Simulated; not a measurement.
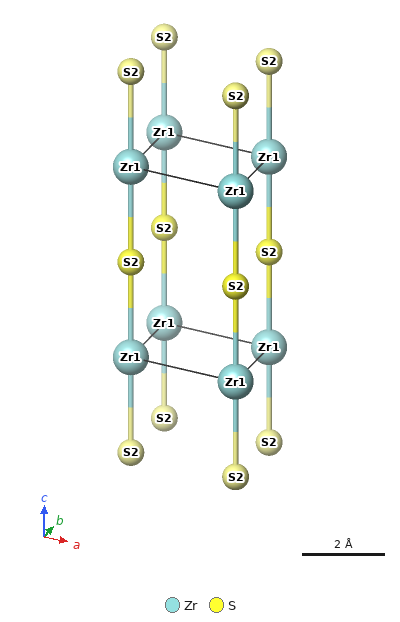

Figure 1. The structure as given in the input (ball-and-stick view of the cell of the calculation, seen slightly off an axis; neighbours outside the cell are drawn fainter; atoms are numbered from 1 in the order of the input). An atom can appear more than once, as a periodic image.

## ZrS: band-structure calculation

System: ZrS (P6/mmm, 2 atoms in the cell).
Method: DFT PBE, scalar-relativistic, plane waves, PAW, no spin polarisation.

The structure was made by a generator, so it may or may not be a known phase. Figures and captions count atoms from 1; the log counts them from 0 in places.

## What the program printed
```
scf.n_extra_bands = 6 over 9 filled bands (N_el = 18.0): the run solves 15 bands
Engine: dft, aarch64-unknown-linux-gnu
Pseudopotentials: kind: paw
Pseudopotential: Zr, paw, valence charge 12, recommended cutoff 420 eV (normal), Zr.paw
Pseudopotential: S, paw, valence charge 6, recommended cutoff 420 eV (normal), S.paw
Functional definition: PBE
  parameter kappa = 0.804
  parameter beta = 0.06672455060314922
  exchange = pbe_x(kappa = kappa, mu = beta*pi^2/3)
  correlation = pbe_c(beta = beta)
Crystal: 2 atoms, lattice volume = 51.680 Å³
Basis set: ecut = 420 eV, 983 PW (Γ), exchange–correlation on 48×48×72 points (8 copies of the dense FFT grid, shifted against one another)
Bands: 15, of which v1, the nominal top of the filled ones, is band 9 counted from 1 (8 counted from 0)
Symmetry: 24 space group operations
Space group: P6/mmm (ITA 191), of the structure as read, at distance tolerance 3.7e-5 Å
k-points: 259 of 3888
Non-local potential: Zr, projectors of the file, l = 0: 3, l = 1: 2, l = 2: 2, l = 3: 2
Non-local potential: S, projectors of the file, l = 0: 2, l = 1: 2, l = 2: 2
PAW form: soft (Blöchl's): semilocal exchange-correlation on the pseudo side does not see the compensation charge
PAW one-centre angular grid: Zr, 590 points (default); XC on 64 Gauss nodes
PAW one-centre angular grid: S, 110 points (default); XC on 64 Gauss nodes
Initial density: superposition of atomic densities (neutral atoms: chi_scale 0, normalization atom), corrected by the library's trained network
Initial wavefunctions: pseudopotential atomic-orbital guess
Functional: x = pbe(κ = 0.804, μ = 0.2195149727645171), c = pbe(β = 0.06672455060314922)
SCF iter   1: F=—  HF=-5086.350359 eV  |F-HF|=—  |Δ(HF+E_count)|=         —  Δρ=9.37e-3  dr2=9.52e-2  ethr=1.77e-3  ⟨swp⟩=5.2  Hψ=21818  notcnv=0
preconditioner: auto → none  [metal: Δε(μ)=0.015 eV  Ē_g=7.821 eV  σ=0.100 eV  W_gap=0.09  n_scr=8 (ndim 8)  ℏωp=16.3 eV  f_vac=0.000  D(μ)=1.56/eV (n_scr^D=8)  sad-step TF]
SCF iter   2: F=—  HF=-5086.341557 eV  |F-HF|=—  |Δ(HF+E_count)|=   8.80e-3  Δρ=6.34e-3  dr2=6.11e-2  ethr=5.29e-4  ⟨swp⟩=1.0  Hψ=5957  notcnv=0
SCF iter   3: F=—  HF=-5086.330780 eV  |F-HF|=—  |Δ(HF+E_count)|=   1.08e-2  Δρ=1.16e-3  dr2=4.40e-4  ethr=3.39e-4  ⟨swp⟩=1.0  Hψ=3601  notcnv=0
SCF iter   4: F=—  HF=-5086.330841 eV  |F-HF|=—  |Δ(HF+E_count)|=   6.08e-5  Δρ=2.97e-4  dr2=7.66e-5  ethr=2.45e-6  ⟨swp⟩=2.4  Hψ=6056  notcnv=0  defer=2
SCF iter   5: F=—  HF=-5086.330849 eV  |F-HF|=—  |Δ(HF+E_count)|=   7.98e-6  Δρ=4.68e-5  dr2=1.02e-6  ethr=4.26e-7  ⟨swp⟩=1.7  Hψ=4033  notcnv=0  defer=5
SCF iter   6: F=-5086.330849 eV  HF=-5086.330849 eV  |F-HF|=2.46e-9  |Δ(HF+E_count)|=   6.09e-7  Δρ=5.99e-6  dr2=7.96e-9  ethr=5.56e-10  ⟨swp⟩=12.5  Hψ=27392  notcnv=0
SCF 1 converged in 6 iterations: F = -5086.330849 eV  dr2 = 7.96e-9
  greatest PAW one-centre occupation: 0.996 electrons in one spin orbital (limit 2), on the Zr atom at site 0 (counted from 0), in its partial waves of l = 0
```

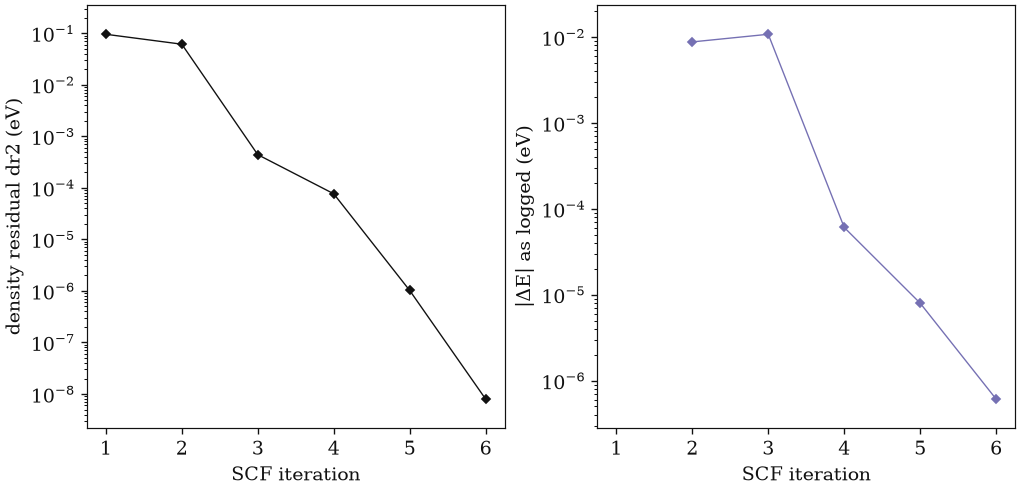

Figure 2. Convergence of the self-consistent field: density residual dr2 and size of the energy change against the SCF iteration. The residual falls at every step.

```
NSCF: frozen V_eff on 129 k-points
NSCF: frozen V_eff on 416 k-points
SCF converged after 6 iterations
Free energy (F): -5086.330849 eV
Harris-Foulkes:  -5086.330849 eV  (|F-HF|=2.46e-9)
Internal energy: -5086.322191 eV  (E = F + TS)
E sigma→0 (E₀):  -5086.326520 eV
Entropy (-TS):   -0.008658 eV (-4.329 meV/atom)
Fermi energy:    7.726892 eV
--- Per-component energies (eV) ---
  E_band       = -163.369769
  E_kinetic    = 437.242642
  E_local      = -974.238103  (includes V_loc(G=0)·N_el)
  E_nonlocal   = 108.622364
  E_hartree    = 313.113535
  E_xc         = -257.133691
  E_vxc        = -276.102941  (∫ρ·V_xc dr)
  E_paw        = -3554.184062  (= ΣΔE_a)
  E_vpaw       = -85.119585  (= ΣTr[D̂ρ^β])
  E_aug_tail   = 0.000025  (compensation charges beyond the density's cutoff)
  E_ewald      = -1159.744901
  E_smearing   = -0.008658  (= −TS)
  E_closure    = 0.000000  (closes the sum)
  Σ components = -5086.330849   (vs F -5086.330849, Δ=0.00e0)
--- Forces (eV/Å), atoms counted from 1 ---
  atom   1  Zr    -0.00000000     0.00000000     0.00000000
  atom   2  S      0.00000000    -0.00000000     0.00000000
  max |Σ_I F_I| component: 9.60e-31 eV/Å
--- Stress (GPa, compression-positive) ---
        0.003729       0.000000      -0.000000
        0.000000       0.003729       0.000000
       -0.000000       0.000000      -0.044259
  P = ⅓ Tr σ = -0.0123 GPa (-0.123 kbar)
--- Band table (eV; the first three rows and the last of 259) ---
  k-point 0: bands = ["-41.5240", "-19.5441", "-19.4249", "-19.4249", "-4.9461", "4.9443", "5.3458", "7.9635", "7.9635", "8.6942", "8.6942", "9.9195", "9.9195", "11.6347", "15.3882"]
  k-point 1: bands = ["-41.5240", "-19.5468", "-19.4248", "-19.4248", "-4.9014", "4.8387", "5.2269", "7.8524", "7.8524", "8.6978", "8.6978", "10.0974", "10.0974", "11.9451", "14.9308"]
  k-point 2: bands = ["-41.5239", "-19.5541", "-19.4247", "-19.4247", "-4.7752", "4.3653", "5.1547", "7.6108", "7.6108", "8.7076", "8.7076", "10.5315", "10.5315", "12.6926", "14.4122"]
  k-point 258: bands = ["-41.4932", "-19.6184", "-19.6184", "-19.5362", "-3.2574", "3.4284", "4.4893", "4.4893", "7.8626", "7.8626", "11.0696", "11.0696", "12.3260", "13.8094", "13.8094"]
--- Löwdin populations: 2 sites ---
  site symbol       q [e]
     0     Zr     11.6190
     1      S      6.3021
  spilling = 0.004386 (of n_electrons = 18.000000)
--- Bader charges: 2 sites ---
  site symbol  charge [e]  shift [e]
     0     Zr      0.9763     0.0007
     1      S     -0.9763     0.0007
  estimated error of the sums over rays = 3.6e-4 e
```

## File bader_charges.tsv
```
# site	symbol	x_ang	y_ang	z_ang	partial_charge_e	electrons	volume_ang3	relative_density_drop	shared_charge_e	partial_wave_shift_e
# quadrature_error_electrons = 3.6e-4
0	Zr	0.0000	0.0000	0.0000	0.97632	39.02368	24.51	-	0.97632	0.00067
1	S	0.0000	0.0000	2.4012	-0.97632	16.97632	27.17	-	-0.97632	0.00067
```

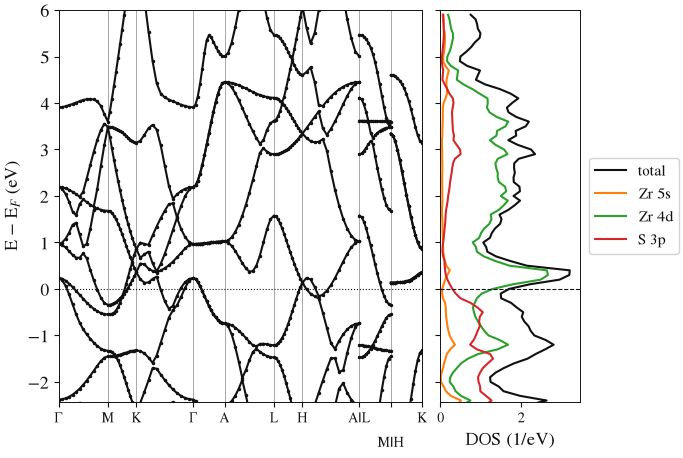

Figure 3. Band structure along Γ–M–K–Γ–A–L–H–A|L–M|H–K and density of states (projected on Löwdin-orthogonalised atomic shells), with energies from the Fermi level. Bands cross the Fermi level: a metal at this level of theory.

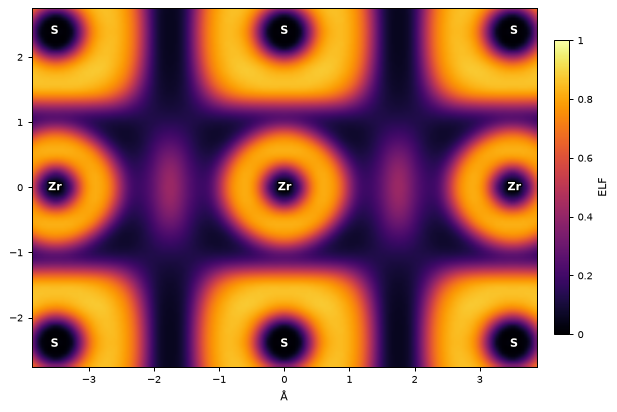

Figure 4. Electron localisation function on the (100) plane of the conventional cell. Zr–S (2.40 Å): the ELF is about 0.35 at the midpoint (a polar contact without a shared pair, in a metal). The strong features right at Zr lie inside the PAW spheres (semicore, d or f shells) and say nothing about bonding. The fields are those of the smooth PAW valence density.

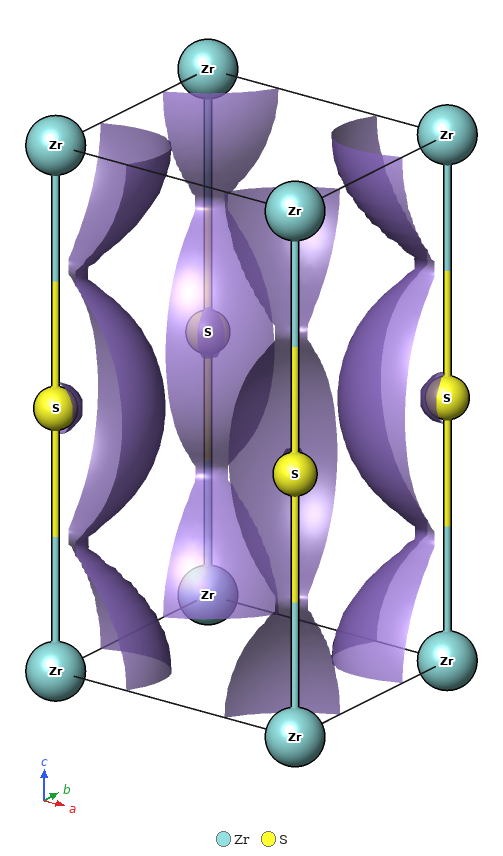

Figure 5. Isosurface of the valence pseudo-density at 0.5 e/Å³ (purple), seen slightly off an axis. Sticks mark near contacts. The outline is the cell set on symmetry axes. At this value the density is joined into chains; it holds about 65 % of the electrons treated as valence (semicore included). On the grid the lowest density along these lines, outside the cores, is 0.57 e/Å³ (Zr–S, 2.40 Å).

This output came from the following input.

## The input
```yaml
crystal:
  lattice:
    - [3.5250591142, 0.0, 0.0]
    - [-1.7625295571, 3.0527907427, 0.0]
    - [0.0, 0.0, 4.8023617156]
  atoms:
    - { symbol: Zr, position: [0.0, 0.0, 0.0] }
    - { symbol: S, position: [0.0, 0.0, 0.5] }
basis:
  ecutwfc: 420
kpoints:
  mp_grid: { grid: [18, 18, 12] }
  band_path:
    path:
      - [[0.0, 0.0, 0.0], [0.5, 0.0, 0.0], [0.33333333, 0.33333333, 0.0], [0.0, 0.0, 0.0], [0.0, 0.0, 0.5], [0.5, 0.0, 0.5], [0.33333333, 0.33333333, 0.5], [0.0, 0.0, 0.5]]
      - [[0.5, 0.0, 0.5], [0.5, 0.0, 0.0]]
      - [[0.33333333, 0.33333333, 0.5], [0.33333333, 0.33333333, 0.0]]
    npoints: 14
hamiltonian:
  xc: pbe
scf:
  occupations: { method: gaussian, width: 0.1 }
  n_extra_bands: 6
output:
  forces: true
  stress: true
  eigenvalues: true
  populations: true
  dos: { projected: true, de: 0.02, nscf_kmesh: { grid: [22, 22, 15] } }
  bader: true
  write_density: true
  write_potential: true
  elf: true
  volumetric_format: npy
```

Command:
```bash
dft run input.yaml --threads 1 --pin off --max-ram 2560MiB --backend cpu --events-out ev --progress --plain --runs-dir out
```

## Summary

| quantity | value |
| --- | --- |
| outcome | converged |
| space group (tolerance 0.01 Å) | P6/mmm (191) |
| electrons treated | 18 |
| free energy | −5086.3308 eV |
| Fermi energy | 7.727 eV |
| gap on the k-point mesh | none (metallic) |
| pressure | −0.01 GPa |
| largest force (length of the vector) | under 0.001 eV/Å |
| hardware | 1 thread of Arm Neoverse V2, 128 GiB of memory available, shared host |
| wall time | 37 s |
| peak memory | 0.47 GiB |
